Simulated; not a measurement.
# Run report: SnSe2, band-structure calculation

The run: band-structure calculation of SnSe2 (P-3m1, 3 atoms in the cell). Method and program: DFT, r2SCAN, plane waves, PAW, no spin polarisation.

The structure was built on a prototype by a generator. The geometry comes from this level: r2scan-rvv10 (a point of a series of strains). It belongs to a series of runs on one base structure; here: hydrostatic strain +1.0%.

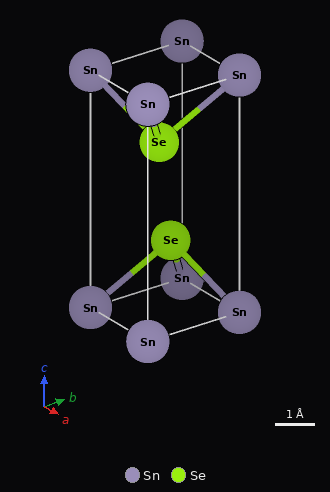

Figure 1. The structure (ball-and-stick view of the cell of the calculation, seen slightly off an axis). An atom can appear more than once, as a periodic image.

Input file
```yaml
crystal:
  lattice:
    - [3.8634008231, 0.0, 0.0]
    - [-1.9317004116, 3.3458032578, 0.0]
    - [0.0, 0.0, 6.289349855]
  atoms:
    - { symbol: Sn, position: [0.0, 0.0, 0.0] }
    - { symbol: Se, position: [0.3333333333, 0.6666666667, 0.2490884629] }
    - { symbol: Se, position: [0.6666666667, 0.3333333333, 0.7509115371] }
kpoints:
  mp_grid: { grid: [12, 12, 4] }
  band_path:
    path:
      - [0.0, 0.0, 0.0]
      - [0.5, 0.0, 0.0]
      - [0.3333333333, 0.3333333333, 0.0]
      - [0.0, 0.0, 0.5]
      - [0.5, 0.0, 0.5]
      - [0.3333333333, 0.3333333333, 0.5]
      - [-0.088542, 0.177083, 0.0]
      - [0.0, 0.460938, 0.338542]
    npoints: 1
hamiltonian:
  xc: r2scan
scf:
  occupations: { method: fixed }
  n_extra_bands: 4
output:
  forces: true
  stress: true
  eigenvalues: true
  write_density: true
  write_potential: true
  elf: true
  volumetric_format: npy
```

Run on 2 threads of AMD EPYC (Zen 3), 1656 GiB of memory available, shared host.

Launched with:
```bash
dft run input.yaml --threads 2 --pin off --max-ram 29491MiB --backend cpu --events-out ev --progress --plain --runs-dir out
```

The program's output
```
scf.n_extra_bands = 4 over 23 filled bands (N_el = 46.0): the run solves 27 bands
Engine: dft, x86_64-unknown-linux-gnu
Pseudopotentials: kind: paw
Pseudopotential: Sn, paw, valence charge 14, recommended cutoff 500 eV (meta_gga), Sn.paw
Pseudopotential: Se, paw, valence charge 16, recommended cutoff 500 eV (meta_gga), Se.paw
Functional definition: r2SCAN
  parameter k0 = 0.174
  parameter k1 = 0.065
  parameter a1 = 4.9479
  exchange = r2scan_x(k0 = k0, k1 = k1, a1 = a1)
  correlation = r2scan_c
Crystal: 3 atoms, lattice volume = 81.297 Å³
Basis set: ecut = 500 eV, 2045 PW (Γ), exchange–correlation on 120×120×192 points (64 copies of the dense FFT grid, shifted against one another)
Bands: 27, of which v1, the nominal top of the filled ones, is band 23 counted from 1 (22 counted from 0)
Symmetry: 12 space group operations
Space group: P-3m1 (ITA 164), of the structure as read, at distance tolerance 4.3e-5 Å
k-points: 69 of 576
Non-local potential: Sn, projectors of the file, l = 0: 2, l = 1: 2, l = 2: 2, l = 3: 2
Non-local potential: Se, projectors of the file, l = 0: 2, l = 1: 2, l = 2: 3, l = 3: 1
PAW form: soft (Blöchl's): semilocal exchange-correlation on the pseudo side does not see the compensation charge
PAW frozen core: Sn, regenerated for the run's functional (the file was generated under x = pbe(κ = 0.804, μ = 0.2195149727645171), c = pbe(β = 0.06672455060314922))
PAW frozen core: Se, regenerated for the run's functional (the file was generated under x = pbe(κ = 0.804, μ = 0.2195149727645171), c = pbe(β = 0.06672455060314922))
PAW one-centre angular grid: Sn, 590 points (default); XC on 249 of its mesh's 2787 points in the sphere
PAW one-centre angular grid: Se, 590 points (default); XC on 160 Gauss nodes
Initial density: superposition of atomic densities (neutral atoms: chi_scale 0, normalization atom), corrected by the library's trained network
Initial wavefunctions: pseudopotential atomic-orbital guess
Functional: x = r2scan, c = r2scan; τ floored in thin density (d = 2e-4 eV/Å³)
SCF iter   1: F=—  HF=-16996.155448 eV  |F-HF|=—  |Δ(HF+E_count)|=         —  Δρ=6.49e-3  dr2=5.95e-2  dr2_τ=6.55e-3  ethr=1.77e-3  ⟨swp⟩=5.0  Hψ=6846  notcnv=0  defer=130
preconditioner: auto → Resta (q_TF=auto, 2.481 Å⁻¹)  ε∞=2.7  [insulator: Δε(μ)=1.069 eV  Ē_g=16.273 eV  n_scr=22 (ndim 8)  ℏωp=21.0 eV  f_vac=0.097  ε∞_Penn≈2.7]
SCF iter   2: F=—  HF=-16996.166274 eV  |F-HF|=—  |Δ(HF+E_count)|=   1.08e-2  Δρ=2.94e-3  dr2=5.38e-3  dr2_τ=2.33e-4  ethr=1.29e-4  ⟨swp⟩=2.7  Hψ=3767  notcnv=0  defer=135
SCF iter   3: F=—  HF=-16996.166676 eV  |F-HF|=—  |Δ(HF+E_count)|=   4.02e-4  Δρ=1.14e-3  dr2=7.21e-4  dr2_τ=1.37e-5  ethr=1.17e-5  ⟨swp⟩=2.4  Hψ=2772  notcnv=0  defer=135
SCF iter   4: F=—  HF=-16996.166758 eV  |F-HF|=—  |Δ(HF+E_count)|=   8.26e-5  Δρ=2.30e-4  dr2=2.59e-5  dr2_τ=1.02e-6  ethr=1.57e-6  ⟨swp⟩=2.4  Hψ=2930  notcnv=0  defer=135
SCF iter   5: F=—  HF=-16996.166766 eV  |F-HF|=—  |Δ(HF+E_count)|=   7.97e-6  Δρ=7.08e-5  dr2=2.58e-6  dr2_τ=5.62e-8  ethr=5.64e-8  ⟨swp⟩=2.0  Hψ=3428  notcnv=0  defer=2
SCF iter   6: F=-16996.166768 eV  HF=-16996.166768 eV  |F-HF|=8.51e-9  |Δ(HF+E_count)|=   1.63e-6  Δρ=7.30e-6  dr2=5.59e-8  dr2_τ=6.42e-10  ethr=2.17e-10  ⟨swp⟩=9.7  Hψ=14996  notcnv=0
SCF 1 converged in 6 iterations: F = -16996.166768 eV  dr2 = 5.59e-8
  greatest PAW one-centre occupation: 1.000 electrons in one spin orbital (limit 2), on the Se atom at site 2 (counted from 0), in its partial waves of l = 2
```

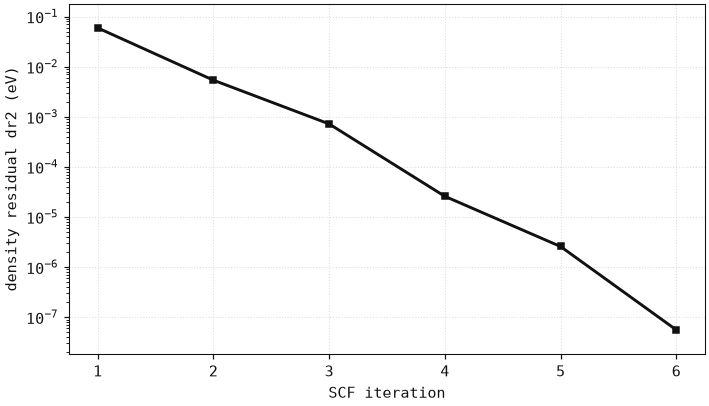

Figure 2. Convergence of the self-consistent field: density residual dr2 against the SCF iteration. The residual falls at every step.

```
NSCF: frozen V_eff on 8 k-points
SCF converged after 6 iterations
Free energy (F): -16996.166768 eV
Harris-Foulkes:  -16996.166768 eV  (|F-HF|=8.51e-9)
Internal energy: -16996.166768 eV  (E = F + TS)
E sigma→0 (E₀):  -16996.166768 eV
Fermi energy:    7.066493 eV
--- Per-component energies (eV) ---
  E_band       = -925.723125
  E_kinetic    = 423.845993
  E_local      = -6238.210443  (includes V_loc(G=0)·N_el)
  E_nonlocal   = -1221.979608
  E_hartree    = 3183.004123
  E_xc         = -569.256064
  E_vxc        = -313.310006  (∫ρ·V_xc dr)
  E_paw        = -8014.915603  (= ΣΔE_a)
  E_vpaw       = 41.217153  (= ΣTr[D̂ρ^β])
  E_aug_tail   = -0.000417  (compensation charges beyond the density's cutoff)
  E_vtau       = 16.714397  (kinetic-family band-sum trace: ∫τ·v_τ [+ j·A + Jᵃ·Aᵃ] dr)
  E_ewald      = -4555.860528
  E_core_change = -2.794221  (= ΣΔE_core)
  E_smearing   = -0.000000  (= −TS)
  E_closure    = 0.000000  (closes the sum)
  Σ components = -16996.166768   (vs F -16996.166768, Δ=0.00e0)
--- Forces (eV/Å), atoms counted from 1 ---
  atom   1  Sn     0.00000000     0.00000000     0.00000000
  atom   2  Se     0.00000000     0.00000000    -0.03090957
  atom   3  Se    -0.00000000    -0.00000000     0.03090957
  max |Σ_I F_I| component: 9.25e-18 eV/Å
--- Stress (GPa, compression-positive) ---
       -0.553481       0.000000      -0.000000
       -0.000000      -0.553481       0.000000
       -0.000000       0.000000       0.390504
  P = ⅓ Tr σ = -0.2388 GPa (-2.388 kbar)
--- Band table (eV; the first three rows and the last of 69) ---
  k-point 0: bands = ["-40.4189", "-40.4189", "-40.4189", "-40.4189", "-40.3869", "-40.3869", "-40.3864", "-40.3864", "-40.3733", "-40.3731", "-14.8366", "-14.8366", "-14.7981", "-14.7881", "-14.7881", "-7.0464", "-5.4162", "1.0706", "6.4474", "6.4474", "6.7422", "6.7422", "6.9857", "8.3982", "10.5492", "12.0481", "12.0481"]
  k-point 1: bands = ["-40.4189", "-40.4189", "-40.4189", "-40.4189", "-40.3868", "-40.3868", "-40.3864", "-40.3864", "-40.3732", "-40.3731", "-14.8366", "-14.8366", "-14.7980", "-14.7881", "-14.7881", "-6.9733", "-5.5601", "1.4339", "5.9553", "6.3975", "6.3975", "6.8173", "6.8173", "9.1832", "10.5344", "11.9270", "11.9270"]
  k-point 2: bands = ["-40.4189", "-40.4189", "-40.4189", "-40.4189", "-40.3867", "-40.3867", "-40.3865", "-40.3865", "-40.3732", "-40.3731", "-14.8366", "-14.8366", "-14.7980", "-14.7881", "-14.7881", "-6.8856", "-5.7152", "1.8861", "5.1424", "6.3611", "6.3611", "6.8793", "6.8793", "9.6908", "10.4859", "11.8118", "11.8118"]
  k-point 68: bands = ["-40.4186", "-40.4186", "-40.4185", "-40.4185", "-40.3869", "-40.3868", "-40.3868", "-40.3866", "-40.3728", "-40.3728", "-14.8547", "-14.8547", "-14.7866", "-14.7866", "-14.7697", "-5.0460", "-5.0460", "-0.1924", "3.0685", "3.0685", "3.5207", "6.6843", "6.6843", "9.6484", "12.2121", "12.2121", "13.6404"]
```

File bands.tsv
```
# k_distance	band_0	band_1	band_2	band_3	band_4	band_5	band_6	band_7	band_8	band_9	band_10	band_11	band_12	band_13	band_14	band_15	band_16	band_17	band_18	band_19	band_20	band_21	band_22	band_23	band_24	band_25	band_26
# fermi_ev = 7.066493
# lock_threshold_ev = 1e-6
# [0, 0, 0] at k_distance = 0.000000
# [0.5, 0, 0] at k_distance = 0.938965
# [0.3333333333, 0.3333333333, 0] at k_distance = 1.481077
# [0, 0, 0.5] at k_distance = 2.674832
# [0.5, 0, 0.5] at k_distance = 3.613797
# [0.3333333333, 0.3333333333, 0.5] at k_distance = 4.155909
# [-0.088542, 0.177083, 0] at k_distance = 5.249409
# [0, 0.460938, 0.338542] at k_distance = 5.966919
# levels_relative_to = fermi_ev
# free_energy_ev = -16996.166768
# largest_residual_norms_ev = 4.489e-4 5.648e-4 5.009e-4 4.423e-4 5.596e-4 4.884e-4 4.339e-4 4.540e-4 4.791e-4 4.996e-4 7.136e-4 7.355e-4 6.669e-4 6.575e-4 7.172e-4 7.008e-4 5.732e-4 1.752e-3 2.103e-3 1.902e-3 1.401e-3 1.121e-3 1.450e-3 1.243e-3 1.339e-3 1.649e-3 2.433e-3
0.000000	-47.485410	-47.485410	-47.485377	-47.485377	-47.453391	-47.453391	-47.452866	-47.452866	-47.439770	-47.439562	-21.903046	-21.903046	-21.864557	-21.854545	-21.854545	-14.112886	-12.482721	-5.995919	-0.619104	-0.619104	-0.324246	-0.324246	-0.080816	1.331660	3.482748	4.981569	4.981569
0.938965	-47.485409	-47.485293	-47.484828	-47.484816	-47.453474	-47.453437	-47.453107	-47.452900	-47.439405	-47.439342	-21.956502	-21.883752	-21.874284	-21.835326	-21.833324	-12.550914	-12.040449	-7.094259	-4.304245	-2.768707	-2.512844	-1.083484	-0.283898	1.345842	4.263671	5.815371	5.960631
1.481077	-47.485141	-47.485021	-47.485021	-47.485007	-47.453608	-47.453246	-47.453246	-47.452867	-47.439338	-47.439338	-21.921054	-21.921054	-21.853050	-21.853050	-21.836290	-12.123234	-12.123234	-7.318831	-3.535472	-3.535472	-3.214665	-1.402865	-1.402865	1.601999	6.855935	6.855935	7.472398
2.674832	-47.485401	-47.485401	-47.485387	-47.485387	-47.453229	-47.453229	-47.453027	-47.453027	-47.439694	-47.439638	-21.903045	-21.903045	-21.864473	-21.854553	-21.854553	-13.952090	-12.781647	-5.180394	-1.924048	-0.705365	-0.705365	-0.187171	-0.187171	2.624312	3.419407	4.745285	4.745285
3.613797	-47.485383	-47.485318	-47.484846	-47.484798	-47.453362	-47.453229	-47.453212	-47.453124	-47.439374	-47.439364	-21.956653	-21.883779	-21.874326	-21.835328	-21.833254	-12.465180	-12.112628	-7.206623	-4.707344	-2.358554	-1.938017	-0.753543	-0.627885	1.022751	4.692421	5.261900	6.393182
4.155909	-47.485100	-47.485048	-47.485021	-47.485021	-47.453352	-47.453251	-47.453251	-47.453124	-47.439333	-47.439333	-21.921151	-21.921151	-21.853061	-21.853061	-21.836226	-12.112450	-12.112450	-7.258920	-3.997970	-3.997970	-3.545788	-0.382166	-0.382166	2.581954	5.145608	5.145608	6.573938
5.249409	-47.485384	-47.485379	-47.485288	-47.485259	-47.453404	-47.453382	-47.452942	-47.452872	-47.439697	-47.439511	-21.912504	-21.896888	-21.859373	-21.858985	-21.852831	-13.886509	-12.342086	-5.979436	-2.196662	-1.847429	-0.642110	-0.471584	0.000417	2.437913	4.491629	4.624209	5.485582
5.966919	-47.485393	-47.485310	-47.484853	-47.484809	-47.453401	-47.453309	-47.453182	-47.453026	-47.439392	-47.439357	-21.955757	-21.883827	-21.874079	-21.835856	-21.833744	-12.537063	-12.083370	-7.159693	-4.541515	-2.378583	-2.146626	-0.786180	-0.544328	0.938327	4.664760	5.839721	6.393431
```

File rho_z.tsv
```
# z_ang	rho[e/angstrom^3]
# format = dft-planar-average/11
# lattice	3.863400823	0.000000000	0.000000000
# lattice	-1.931700412	3.345803258	0.000000000
# lattice	0.000000000	0.000000000	6.289349855
# sites	3
# site	50	0.000000000	0.000000000	0.000000000
# site	34	-0.000000000	2.230535505	1.566604488
# site	34	1.931700412	1.115267753	4.722745367
0.000000	1.039965e0
0.131028	9.768912e-1
0.262056	8.182049e-1
0.393084	6.320540e-1
0.524112	4.790250e-1
0.655141	3.850296e-1
0.786169	3.479311e-1
0.917197	3.673292e-1
1.048225	4.619387e-1
1.179253	6.725336e-1
1.310281	1.016786e0
1.441309	1.382621e0
1.572337	1.530347e0
1.703366	1.332189e0
1.834394	9.379193e-1
1.965422	5.812352e-1
2.096450	3.559807e-1
2.227478	2.334727e-1
2.358506	1.654910e-1
2.489534	1.214608e-1
2.620562	8.838622e-2
2.751591	6.469978e-2
2.882619	4.912577e-2
3.013647	4.038040e-2
3.144675	3.755646e-2
3.275703	4.038040e-2
3.406731	4.912577e-2
3.537759	6.469978e-2
3.668787	8.838622e-2
3.799816	1.214608e-1
3.930844	1.654910e-1
4.061872	2.334727e-1
4.192900	3.559807e-1
4.323928	5.812352e-1
4.454956	9.379193e-1
4.585984	1.332189e0
4.717012	1.530347e0
4.848041	1.382621e0
4.979069	1.016786e0
5.110097	6.725336e-1
5.241125	4.619387e-1
5.372153	3.673292e-1
5.503181	3.479311e-1
5.634209	3.850296e-1
5.765237	4.790250e-1
5.896265	6.320540e-1
6.027294	8.182049e-1
6.158322	9.768912e-1
```

File v_z.tsv
```
# z_ang	v_es[eV]	v_tot[eV]
# format = dft-planar-average/11
# xc	r2scan
# density_cutoff_ev	2000
# datasets	Sn=:simpson_from_first_knot:soft:shift=0	Se=:simpson_from_first_knot:soft:shift=0
# lattice	3.863400823	0.000000000	0.000000000
# lattice	-1.931700412	3.345803258	0.000000000
# lattice	0.000000000	0.000000000	6.289349855
# sites	3
# site	50	0.000000000	0.000000000	0.000000000
# site	34	-0.000000000	2.230535505	1.566604488
# site	34	1.931700412	1.115267753	4.722745367
0.000000	6.507121e0	-6.531392e0
0.131028	6.232031e0	-6.739416e0
0.262056	5.521859e0	-7.211508e0
0.393084	4.655841e0	-7.645508e0
0.524112	3.925825e0	-7.898691e0
0.655141	3.410653e0	-8.069110e0
0.786169	3.187320e0	-8.098940e0
0.917197	3.397874e0	-7.921624e0
1.048225	3.892663e0	-7.497776e0
1.179253	4.367164e0	-7.014112e0
1.310281	4.747820e0	-6.653948e0
1.441309	5.079834e0	-6.240167e0
1.572337	5.381398e0	-5.746564e0
1.703366	5.685140e0	-5.156529e0
1.834394	6.029536e0	-4.405850e0
1.965422	6.467876e0	-3.455565e0
2.096450	7.089051e0	-2.255641e0
2.227478	8.028377e0	-6.597540e-1
2.358506	9.300123e0	1.323548e0
2.489534	1.060797e1	3.332837e0
2.620562	1.155467e1	4.935152e0
2.751591	1.211356e1	6.077965e0
2.882619	1.245436e1	6.918038e0
3.013647	1.263984e1	7.549366e0
3.144675	1.269947e1	7.836045e0
3.275703	1.263984e1	7.549366e0
3.406731	1.245436e1	6.918038e0
3.537759	1.211356e1	6.077965e0
3.668787	1.155467e1	4.935152e0
3.799816	1.060797e1	3.332837e0
3.930844	9.300123e0	1.323548e0
4.061872	8.028377e0	-6.597540e-1
4.192900	7.089051e0	-2.255641e0
4.323928	6.467876e0	-3.455565e0
4.454956	6.029536e0	-4.405850e0
4.585984	5.685140e0	-5.156529e0
4.717012	5.381398e0	-5.746564e0
4.848041	5.079834e0	-6.240167e0
4.979069	4.747820e0	-6.653948e0
5.110097	4.367164e0	-7.014112e0
5.241125	3.892663e0	-7.497776e0
5.372153	3.397874e0	-7.921624e0
5.503181	3.187320e0	-8.098940e0
5.634209	3.410653e0	-8.069110e0
5.765237	3.925825e0	-7.898691e0
5.896265	4.655841e0	-7.645508e0
6.027294	5.521859e0	-7.211508e0
6.158322	6.232031e0	-6.739416e0
```

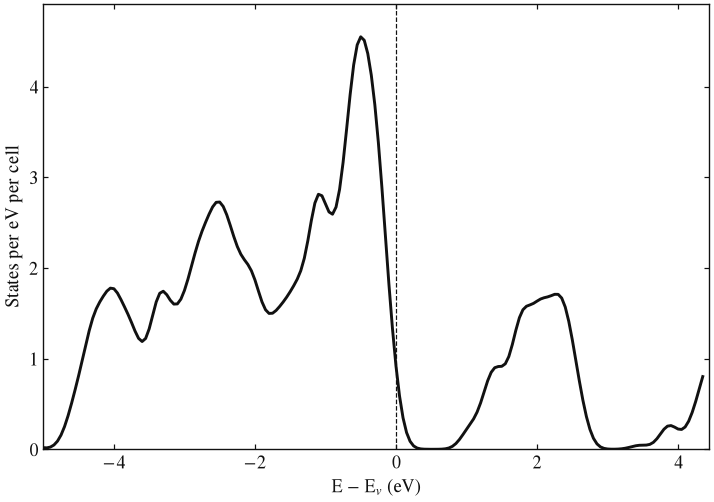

Figure 3. Density of states (the curve is built from the levels of the k mesh with Gaussians 0.3 eV wide, which also blur the band edges), with energies from the valence-band top. There is a gap of 1.02 eV on the k-point mesh. Small ripples come from the finite k-point mesh.

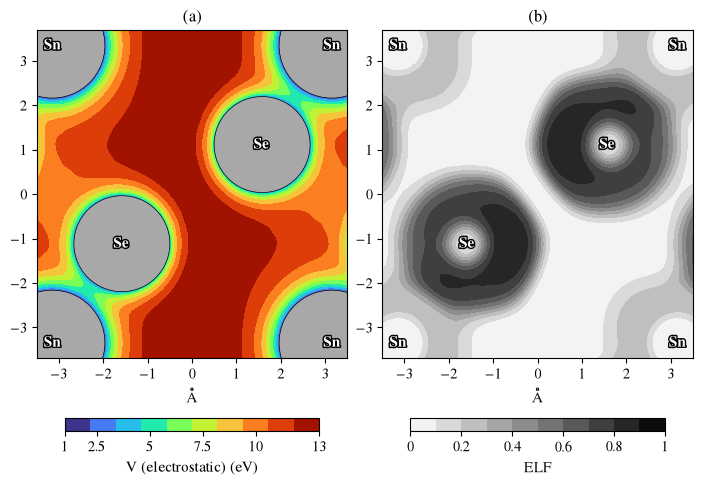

Figure 4. (a) electrostatic potential energy of an electron; (b) electron localisation function on the (110) plane of the conventional cell. Grey discs, where drawn, cover atomic cores. Sn–Se (2.73 Å): the ELF is about 0.65 at the midpoint. Outside the cores the potential energy rises away from the atoms and is highest about 2.5 Å from the nearest atoms; outside the discs it spans about 11 eV, and its zero is arbitrary. The plotted fields are those of the smooth pseudo-waves, so they aren't physical inside the PAW spheres.

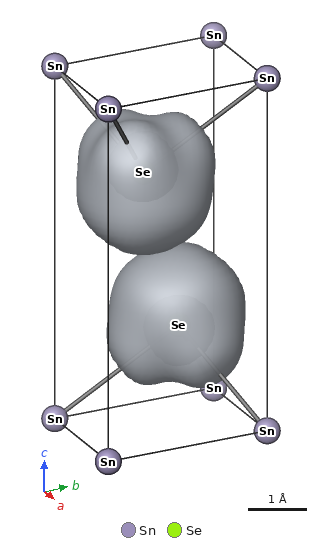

Figure 5. Isosurface of the ELF at 0.7 (grey), seen slightly off an axis. Only the valence region is drawn (cores and ρ < 0.01 e/Å³ removed). Sticks mark near contacts. The outline is the cell set on symmetry axes. Along the contacts the grid gives the following. Sn–Se (2.73 Å): the ELF is about 0.65 at the midpoint.

Key numbers

- outcome: converged
- space group (tolerance 0.01 Å): P-3m1 (164)
- electrons treated: 46
- free energy: −16996.1668 eV
- Fermi energy: 7.066 eV
- gap on the k-point mesh: 1.02 eV
- pressure: −0.24 GPa
- largest force (length of the vector): 0.031 eV/Å
- wall time: 8 s (CPU time 16 s)
- peak memory: 0.76 GiB
